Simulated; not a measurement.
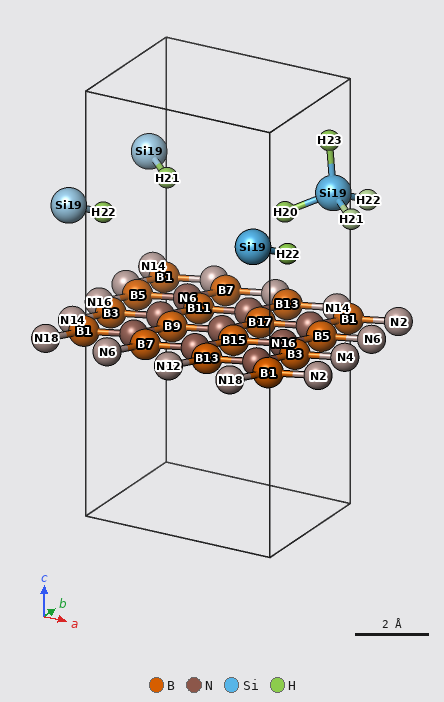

**Figure 1.** The input geometry (ball-and-stick view of the cell of the calculation, with the vacuum cut short, seen slightly off an axis; neighbours outside the cell are drawn fainter; atoms are numbered from 1 in the order of the input). Near neighbours in the crystal (not all of them lie inside the picture): B has 3 N at 1.45 Å; N has 3 B at 1.45 Å; Si has 4 H at 1.49 Å; H has 1 Si at 1.49 Å.

## Nudged elastic band, with input and output: SiB9H4N9

SiB9H4N9 (slab, 23 atoms in the cell), computed with DFT PBE-D3(BJ), scalar-relativistic, plane waves, PAW, PAW set soft_1, no spin polarisation.

The run did not end well. One setting was made poor on purpose. It belongs to a series of runs on one base structure; here: an input spoilt on purpose. Figures and captions count atoms from 1; the log counts them from 0 in places.

## What the program printed
```
Warning: neb: disabling space-group detection — the band's intermediate images generally break the endpoint symmetry, so no spatial operation reduces the k-mesh or symmetrises the density, except that a semilocal band can use its path's symmetry ahead of convergence; time reversal is kept, so that k and −k are solved as one point where they differ and the mesh holds both, and exact exchange and, on two spinor components, a DFT+U term hold to it where the run has them: on two components no moment then forms, and a state that bears one, which a typed moment (crystal.atoms[].spin; refused beside efield: under a hybrid functional) reaches, can lie lower, under hf by electronvolts; crystal.symmetry.detect: false (a key that needs symmetry detection or time reversal refuses this as the deck is read) with time_reversal: false beside it drops time reversal too
Engine: dft, aarch64-unknown-linux-gnu
Pseudopotentials: kind: paw
Pseudopotential: B, paw, valence charge 3, recommended cutoff 420 eV (normal), [file]
Pseudopotential: N, paw, valence charge 5, recommended cutoff 420 eV (normal), [file]
Pseudopotential: Si, paw, valence charge 4, recommended cutoff 420 eV (normal), [file]
Pseudopotential: H, paw, valence charge 1, recommended cutoff 420 eV (normal), [file]
Functional definition: PBE
  parameter kappa = 0.804
  parameter beta = 0.06672455060314922
  exchange = pbe_x(kappa = kappa, mu = beta*pi^2/3)
  correlation = pbe_c(beta = beta)
NEB image 0
Crystal: 23 atoms, lattice volume = 638.357 Å³
Basis set: ecut = 420 eV, 12523 PW (Γ), exchange–correlation on 108×108×180 points (8 copies of the dense FFT grid, shifted against one another)
Bands: 63, of which v1, the nominal top of the filled ones, is band 40 counted from 1 (39 counted from 0)
Symmetry: 1 space group operations
k-points: 4
Non-local potential: B, projectors of the file, l = 0: 2, l = 1: 2, l = 2: 1
Non-local potential: N, projectors of the file, l = 0: 2, l = 1: 2, l = 2: 1
Non-local potential: Si, projectors of the file, l = 0: 2, l = 1: 2, l = 2: 1
Non-local potential: H, projectors of the file, l = 0: 2, l = 1: 1
PAW form: soft (Blöchl's): semilocal exchange-correlation on the pseudo side does not see the compensation charge
PAW one-centre angular grid: B, 110 points (default); XC on 64 Gauss nodes
PAW one-centre angular grid: N, 110 points (default); XC on 64 Gauss nodes
PAW one-centre angular grid: Si, 110 points (default); XC on 64 Gauss nodes
PAW one-centre angular grid: H, 110 points (default); XC on 64 Gauss nodes
Initial wavefunctions: pseudopotential atomic-orbital guess
Functional: x = pbe(κ = 0.804, μ = 0.2195149727645171), c = pbe(β = 0.06672455060314922)
SCF iter   1: F=—  HF=-5600.544485 eV  |F-HF|=—  |Δ(HF+E_count)|=         —  Δρ=8.82e-2  dr2=5.02e1  ethr=3.10e-3  ⟨swp⟩=1.0  Hψ=1592  notcnv=0
preconditioner: auto → Resta (q_TF=auto, 1.930 Å⁻¹)  ε∞=1.6  [insulator: Δε(μ)=6.336 eV  Ē_g=16.366 eV  σ=0.020 eV  W_gap=1.00  n_scr=84 (ndim 8)  ℏωp=13.1 eV  f_vac=0.544  D(μ)=0.00/eV (n_scr^D=0)  ε∞_Penn≈1.6  vacuum switching on, ρ_ref=1.9e-2 e/Å³]
SCF iter   2: F=—  HF=-5584.504846 eV  |F-HF|=—  |Δ(HF+E_count)|=    1.60e1  Δρ=3.63e-2  dr2=5.24e0  ethr=3.10e-3  ⟨swp⟩=1.0  Hψ=1130  notcnv=0
Error: did not converge after 2 iterations: dr2 = 5.24e0 (threshold 1.00e-7), under the density mixer `msr1`, which `scf.mixing.algorithm: auto` chose by the deck's other keys (type `scf.mixing.algorithm: msr1` to keep it); raise `scf.max_iter`, which need not help a stalled SCF, or adjust the mixing (`scf.mixing`) or, under a smearing, its width (`scf.occupations.width`, in either direction: another width is another result); this run sums exchange and correlation on more points than the dense box has (`basis.xc_grid`), where a deck that converges on the dense box may not converge: try another level (where the key is left out runs that use forces, runs that use the stress, dielectric runs by a finite field, finite-displacement phonons, runs of phonons.displacement_patterns under a GGA or a meta-GGA, phonons by method: dfpt, dielectric runs by the response, runs on support functions, runs on PAW files under a meta-GGA or a hybrid on one, runs at kind: all_electron or under a hybrid on a GGA, runs under a text's formulas of a gradient, and runs on PAW files that evaluate rPW86 or Becke's exchange or LYP's correlation can take a finer level, which can go by the root key accuracy; a number is taken as typed), or, where it is served, `1`, the dense box, on which forces and the stress change with where the atoms sit on the grid; a lower level also moves a field's Born charges, by the response (dielectric, § Limitations, in the input reference) or by a finite field; under a meta-GGA, try another mixer (`scf.mixing.algorithm: anderson` or `broyden`); mind that the stability of the state on which such a run converges can go unchecked at the default of `scf.lower_state_search`; see `basis.xc_grid`, Limitations — the other mixer that `auto` picks from is left to try (`scf.mixing.algorithm: broyden`); it can need more iterations, either can converge an SCF that the other leaves open, and the two can end on different states; the input reference at `scf.mixing.algorithm` says more, and from which start to try it
```

The run was set up as follows.

## The input
```yaml
crystal:
  lattice:
    - [7.53, 0.0, 0.0]
    - [-3.765, 6.521171, 0.0]
    - [0.0, 0.0, 13.0]
  atoms:
    - { symbol: B, position: [-0.00827349, -0.00281139, 0.0625363] }
    - { symbol: "N", position: [0.21387287, 0.1082556, 0.06312446] }
    - { symbol: B, position: [-0.00833122, 0.33047106, 0.06352514] }
    - { symbol: "N", position: [0.21386228, 0.44156468, 0.06364395] }
    - { symbol: B, position: [-0.00831108, 0.66382654, 0.063449] }
    - { symbol: "N", position: [0.21387327, 0.77492989, 0.06357844] }
    - { symbol: B, position: [0.32499525, -0.00286839, 0.06353877] }
    - { symbol: "N", position: [0.54722881, 0.10824936, 0.06367597] }
    - { symbol: B, position: [0.32500178, 0.33050212, 0.06356474] }
    - { symbol: "N", position: [0.54723785, 0.44162173, 0.06364837] }
    - { symbol: B, position: [0.32499475, 0.66380848, 0.06358865] }
    - { symbol: "N", position: [0.54720771, 0.77491128, 0.0630822] }
    - { symbol: B, position: [0.65829117, -0.00290145, 0.06321522] }
    - { symbol: "N", position: [0.88053691, 0.10820837, 0.06285957] }
    - { symbol: B, position: [0.65834495, 0.330489, 0.06373434] }
    - { symbol: "N", position: [0.88057638, 0.44160449, 0.06374012] }
    - { symbol: B, position: [0.65829553, 0.6638212, 0.06317229] }
    - { symbol: "N", position: [0.88056695, 0.77496886, 0.06274826] }
    - { symbol: Si, position: [0.93058549, 0.94882439, 0.33718643] }
    - { symbol: H, position: [0.72187282, 0.82603828, 0.29133689] }
    - { symbol: H, position: [1.06365391, 0.86630493, 0.30158278] }
    - { symbol: H, position: [1.02256467, 1.16744727, 0.30479454] }
    - { symbol: H, position: [0.91424072, 0.93574772, 0.45171094] }
basis:
  ecutwfc: 420.0
kpoints:
  mp_grid: { grid: [2, 2, 1] }
hamiltonian:
  xc: pbe
  dispersion: d3bj
  pseudopotentials: { kind: paw, paw: { folder: soft_1 } }
scf:
  occupations: { method: gaussian, width: 0.02 }
  lower_state_search: "off"
  max_iter: 2
neb:
  images: 3
  f_tol: 0.05
  max_iterations: 8
  order_check: false
  spring: 0.05
  optimiser: fire
  final_atoms:
    - { symbol: B, position: [-0.00831107, -0.00284011, 0.063449] }
    - { symbol: "N", position: [0.21387328, 0.10826324, 0.06357844] }
    - { symbol: B, position: [-0.00827348, 0.33052196, 0.0625363] }
    - { symbol: "N", position: [0.21387288, 0.44158895, 0.06312446] }
    - { symbol: B, position: [-0.00833121, 0.66380441, 0.06352514] }
    - { symbol: "N", position: [0.21386229, 0.77489803, 0.06364395] }
    - { symbol: B, position: [0.32499476, -0.00285817, 0.06358865] }
    - { symbol: "N", position: [0.54720772, 0.10824463, 0.0630822] }
    - { symbol: B, position: [0.32499526, 0.33046496, 0.06353877] }
    - { symbol: "N", position: [0.54722882, 0.44158271, 0.06367597] }
    - { symbol: B, position: [0.32500179, 0.66383547, 0.06356474] }
    - { symbol: "N", position: [0.54723786, 0.77495508, 0.06364837] }
    - { symbol: B, position: [0.65829554, -0.00284545, 0.06317229] }
    - { symbol: "N", position: [0.88056696, 0.10830221, 0.06274826] }
    - { symbol: B, position: [0.65829118, 0.3304319, 0.06321522] }
    - { symbol: "N", position: [0.88053692, 0.44154172, 0.06285957] }
    - { symbol: B, position: [0.65834496, 0.66382235, 0.06373434] }
    - { symbol: "N", position: [0.88057639, 0.77493784, 0.06374012] }
    - { symbol: Si, position: [0.9305855, 1.28215774, 0.33718643] }
    - { symbol: H, position: [0.72187283, 1.15937163, 0.29133689] }
    - { symbol: H, position: [1.06365392, 1.19963828, 0.30158278] }
    - { symbol: H, position: [1.02256468, 1.50078062, 0.30479454] }
    - { symbol: H, position: [0.91424073, 1.26908107, 0.45171094] }
```

Run as:
```bash
dft run input.yaml --threads 1 --pin off --max-ram 3072MiB --backend cpu --events-out ev --progress --plain --runs-dir out
```

## What the run reported

```csv
quantity,value
outcome,not converged
hardware,"1 thread of Arm Neoverse V1, 24 GiB of memory available, shared host"
wall time,5.9 s
peak memory,0.68 GiB
```

## What went wrong

The run did not converge: “did not converge after 2 iterations: dr2 = 5.24e0 (threshold 1.00e-7), under the density mixer `msr1`, which `scf.mixing.algorithm: auto` chose by the deck's other keys (type `scf.mixing.algorithm: msr1` to keep it) …” Its last values are not results. A deliberately poor setting: bad input.
